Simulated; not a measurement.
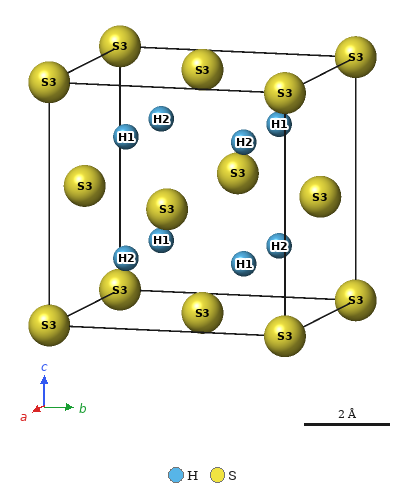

The input geometry of the first run (ball-and-stick view of the cell 4 times as large as that of the calculation, set on its symmetry axes, seen slightly off an axis; atoms are numbered from 1 in the order of the input).

# H2S: a failed or faulty run and its cure

System: H2S (3 atoms in the cell).
Method of the first run: DFT, PBE, plane waves, norm-conserving potentials, spin-orbit coupling.

The structure is a generated one, with these elements put on the sites of a known structure type; it need not be a known phase. Text and figures count atoms from 1; the logs count them from 0 in places.

**The input, the first run**
```yaml
crystal:
  lattice:
    - [0.0, 2.898298, 2.898298]
    - [2.898298, 0.0, 2.898298]
    - [2.898298, 2.898298, 0.0]
  atoms:
    - { symbol: H, position: [0.25, 0.25, 0.25] }
    - { symbol: H, position: [0.75, 0.75, 0.75] }
    - { symbol: S, position: [0.0, 0.0, 0.0] }
  symmetry: { tolerance: 0.0003 }
kpoints:
  mp_grid: { grid: [5, 5, 5], shift: [0, 0, 0] }
magnetization:
  spin_polarized: true
  spin_orbit: true
scf:
  occupations: { method: cold, width: 0.0129 }
  max_iter: 80
hamiltonian:
  pseudopotentials: { kind: nc }
  xc: pbe
basis:
  ecutwfc: 420
output:
  forces: true
  stress: true
  eigenvalues: true
```

Command:
```bash
dft run input.yaml --threads 1 --pin off --max-ram 2560MiB --backend cpu --events-out ev --progress --plain --runs-dir out
```

Hardware: 1 thread of Arm Neoverse V1, 24 GiB of memory available, shared host.

**Output (the first run)**
```
Error: 2 input errors — fix all and re-run
  1. inconsistent input (magnetization.spin_orbit, magnetization.noncollinear): true requires noncollinear: true — spin–orbit coupling acts on 2-spinor wavefunctions; set both flags
  2. inconsistent input (magnetization.spin_orbit, hamiltonian.pseudopotentials.kind): true requires a fully-relativistic hamiltonian.pseudopotentials.kind (nc_fr or paw_fr), or kind: all_electron without datasets and paw, which then solves Dirac's equation on LAPW. paw_fr resolves this project's PAW files (source: dft) by j as it reads them
```

Diagnose this run and give a change of the input that cures it.

A setting was made wrong on purpose: spin-orbit coupling on scalar files (`magnetization` and `hamiltonian.pseudopotentials`). The program refused the input: “2 input errors — fix all and re-run 1. inconsistent input (magnetization.spin_orbit, magnetization.noncollinear): true requires noncollinear: true — spin–orbit coupling acts on 2-spinor wavefunctions; set both flags 2 …”

A run of the same system that converges differs from this input as follows (lines with − go, lines with + come):
```diff
-  spin_polarized: true
-  spin_orbit: true
+  spin_polarized: false
-  max_iter: 80
-  pseudopotentials: { kind: nc }
+  pseudopotentials: { kind: paw }
```

**Output, shortened to warnings, some set-up lines, iterations and results (the second run)**
```
Basis set: ecut = 420 eV, 941 PW (Γ), exchange–correlation on 60×60×60 points (8 copies of the dense FFT grid, shifted against one another)
Symmetry: 48 space group operations
k-points: 10 of 125
Initial density: superposition of atomic densities (neutral atoms: chi_scale 0, normalization atom), corrected by the library's trained network
[...]
SCF iter   1: F=—  HF=-929.209594 eV  |F-HF|=—  |Δ(HF+E_count)|=         —  Δρ=9.68e-4  dr2=4.33e-4  ethr=1.77e-3  ⟨swp⟩=6.2  Hψ=594  notcnv=0
SCF iter   2: F=—  HF=-929.211766 eV  |F-HF|=—  |Δ(HF+E_count)|=   2.17e-3  S|Δr|=    0.00e0  Δρ=4.63e-4  dr2=1.97e-4  ethr=5.42e-6  ⟨swp⟩=2.1  Hψ=229  notcnv=0  defer=2
SCF iter   3: F=—  HF=-929.211757 eV  |F-HF|=—  |Δ(HF+E_count)|=   9.02e-6  S|Δr|=    0.00e0  Δρ=2.44e-4  dr2=2.01e-5  ethr=2.47e-6  ⟨swp⟩=2.7  Hψ=111  notcnv=0  defer=2
SCF iter   4: F=—  HF=-929.211777 eV  |F-HF|=—  |Δ(HF+E_count)|=   1.97e-5  S|Δr|=    0.00e0  Δρ=4.71e-5  dr2=1.62e-6  ethr=2.52e-7  ⟨swp⟩=2.0  Hψ=98  notcnv=0  defer=2
SCF iter   5: F=-929.211778 eV  HF=-929.211778 eV  |F-HF|=5.81e-9  |Δ(HF+E_count)|=   1.03e-6  S|Δr|=    0.00e0  Δρ=8.84e-6  dr2=4.58e-8  ethr=1.25e-9  ⟨swp⟩=3.6  Hψ=349  …
SCF 1 converged in 5 iterations: F = -929.211778 eV  dr2 = 4.58e-8
SCF converged after 5 iterations
Stability not checked: this state was not tested for a lower state beside it, because cold or Methfessel-Paxton smearing, or corrected tetrahedra, fill the levels in a way that the test cannot read (fill_not_monotonic; see scf.lower_state_search)
Free energy (F): -929.211778 eV
Harris-Foulkes:  -929.211778 eV  (|F-HF|=5.81e-9)
Internal energy: -929.211271 eV  (E = F + TS)
E sigma→0 (E₀):  -929.211609 eV
Entropy (-TS):   -0.000507 eV (-0.169 meV/atom)
Fermi energy:    -0.718033 eV
--- Per-component energies (eV) ---
  E_band       = -37.497977
  E_kinetic    = 117.545480
  E_local      = -173.367016  (includes V_loc(G=0)·N_el)
  E_nonlocal   = 30.770911
  E_hartree    = 46.745405
  E_xc         = -107.351434
  E_vxc        = -100.503727  (∫ρ·V_xc dr)
  E_paw        = -600.539829  (= ΣΔE_a)
  E_vpaw       = -5.435200  (= ΣTr[D̂ρ^β])
  E_aug_tail   = -0.001429  (compensation charges beyond the density's cutoff)
  E_ewald      = -243.013360
  E_smearing   = -0.000507  (= −TS)
  E_closure    = -0.000000  (closes the sum)
  Σ components = -929.211778   (vs F -929.211778, Δ=0.00e0)
--- Forces (eV/Å), atoms counted from 1 ---
  atom   1  H      0.00000000    -0.00000000    -0.00000000
  atom   2  H     -0.00000000    -0.00000000     0.00000000
  atom   3  S     -0.00000000     0.00000000    -0.00000000
  max |Σ_I F_I| component: 1.03e-18 eV/Å
--- Stress (GPa, compression-positive) ---
      -15.007760      -0.000000      -0.000000
        0.000000     -15.007760      -0.000000
       -0.000000      -0.000000     -15.007760
  P = ⅓ Tr σ = -15.0078 GPa (-150.078 kbar)
```

**The two runs side by side**

| quantity | the first run | the second run |
| --- | --- | --- |
| outcome | refused | converged |
| free energy per atom (eV) | – | −309.7373 |
| pressure (GPa) | – | −15.01 |
| volume per atom (Å³) | – | 16.23 |
| largest force (eV/Å) | – | 0.000 |
| SCF iterations | – | 5 |
| irreducible k-points | – | 10 |
| plane waves at Γ | – | 941 |

Notes on the second run: The cell is under a tension of 15.0 GPa at this level, so it is not at its volume of zero pressure.
